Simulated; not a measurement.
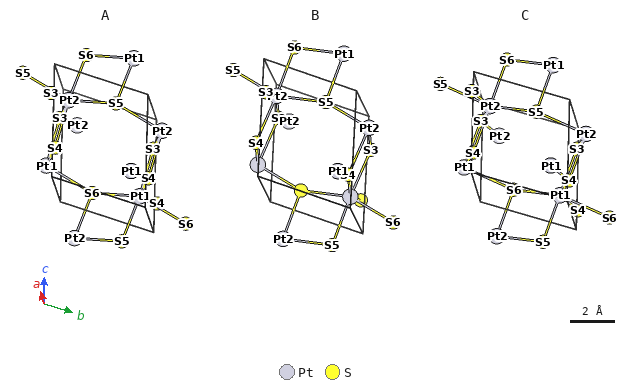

3 geometries from one relaxation of a crystal of PtS$_{2}$ (built on the TiO2-15 type type), in shuffled order. A ball-and-stick model of the cell of the calculation, seen from a free direction.

These are results of an electronic-structure code, DFT, PBEsol, plane waves, PAW, not measurements. Set-up: plane-wave cutoff 420 eV; k-point mesh 6 × 6 × 4; occupations fermi dirac; smearing width 0.03 eV; no spin polarisation; cell and atoms relaxed; force threshold 0.01 eV/Å; at most 120 steps.

Order the frames from highest to lowest energy.

B, A, C. They are steps 0, 8, 18, at +0.768 eV per cell of the calculation, +0.153 eV per cell of the calculation relative to the last. The largest moves relative to the cell, 0.46 Å, are those of S3, S4, S5 and S6. S3 goes roughly along [0 −2 1]. By element the largest moves are S 0.46 Å, Pt 0.18 Å. Cell: a = b 4.601 → 4.705 Å (+2.3 %), c 6.579 → 5.717 Å (−13.1 %), α 109.9° → 109.1°, β 109.9° → 109.1°, γ 90.0° → 87.6°. Volume −7.7 %. Near-neighbour distances that change, for instance: S3–S5 3.394 → 2.701 Å, Pt1–S4 2.375 → 2.501 Å, Pt1–S3 2.407 → 2.343 Å, Pt1–S4 (another image) 2.324 → 2.370 Å. Bond angles that change, for instance: S3–Pt2–S5 93.5° → 121.9°, S3–Pt2–S5 91.2° → 65.4°, S3–Pt2–S6 104.0° → 95.7°. The space group stays C2/c (No. 15). After 16 accepted moves (18 points after the start) the energy has fallen by 0.768 eV per cell of the calculation. The largest force component goes from 0.91 to 0.002 eV/Å. The pressure goes from 1.54 to 0.00 GPa. The line search rejected the trial step at point 13 of the run, counted from 0. At 1 point the geometry stayed and the basis and grid were re-selected for the new cell (energy shift of 1.0 meV per cell of the calculation at most each time). Cost: 95 s on 2 threads of Arm Neoverse V1, with other jobs on the host, peak memory 0.48 GiB.
